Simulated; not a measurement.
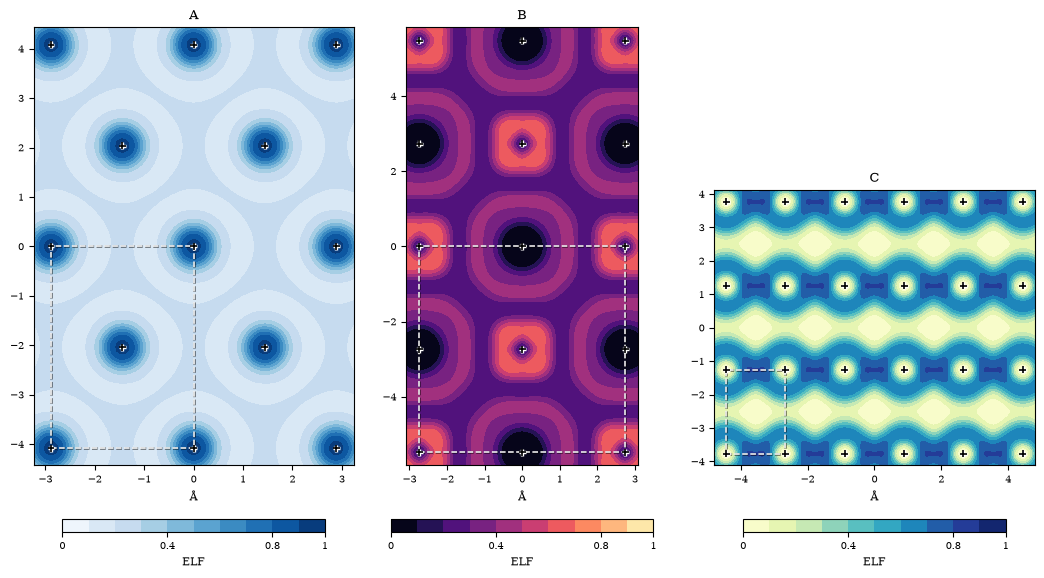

The electron localisation function of 3 systems, each on a plane through atoms (crosses mark nuclei in the plane).

These are results of DFT, PBE, PAW with the program's default frozen-core files, scalar-relativistic, not measurements.

System 1: Cu, the (101̄) plane of the conventional cell. Space group Im-3m; computed without spin polarisation.

```
Cu
1.0
     2.88523    0.00000    0.00000
     0.00000    2.88523    0.00000
     0.00000    0.00000    2.88523
Cu
2
Cartesian
  0.0000 0.0000 0.0000
  1.4426 1.4426 1.4426
```

System 2: C, the (101) plane of the conventional cell. Space group Pm-3m.

```
CELL_PARAMETERS angstrom
1.77556 0.00000 0.00000
0.00000 1.77556 0.00000
0.00000 0.00000 1.77556
ATOMIC_POSITIONS crystal
C 0.00000 0.00000 0.00000
```

System 3: SbRu, the (100) plane of the conventional cell. Space group Fm-3m; computed pressure about −6 GPa in this cell; computed without spin polarisation.

```
Ru Sb
1.0
     5.47684    0.00000    0.00000
     0.00000    5.47684    0.00000
     0.00000    0.00000    5.47684
Ru Sb
4 4
Direct
  0.00000 0.00000 0.00000
  0.50000 0.50000 0.00000
  0.50000 0.00000 0.50000
  0.00000 0.50000 0.50000
  0.50000 0.00000 0.00000
  0.00000 0.50000 0.00000
  0.00000 0.00000 0.50000
  0.50000 0.50000 0.50000
```

> Which map belongs to which system?

Panel A is system 1, Cu: the plane holds Cu. Cu–Cu (2.50 Å): the ELF is about 0.20 at the midpoint (no localised pair shows between them). Panel B is system 3, SbRu: the plane holds Ru and Sb. Sb–Ru (2.74 Å): the ELF is about 0.40 at the midpoint. Panel C is system 2, C: the plane holds C. C–C (1.78 Å): the ELF peaks at about 0.80 between the atoms.

Timing: 3 timed runs behind this needed 5.5 to 16 s of wall time each, on one thread of Arm Neoverse V1 or Intel Xeon Platinum 8488C (Sapphire Rapids). Launch command: `dft run input.yaml --threads 1 --pin off --max-ram 2048MiB --backend cpu --events-out ev --progress --plain --runs-dir out`. The hosts were shared, and the program was a development build.
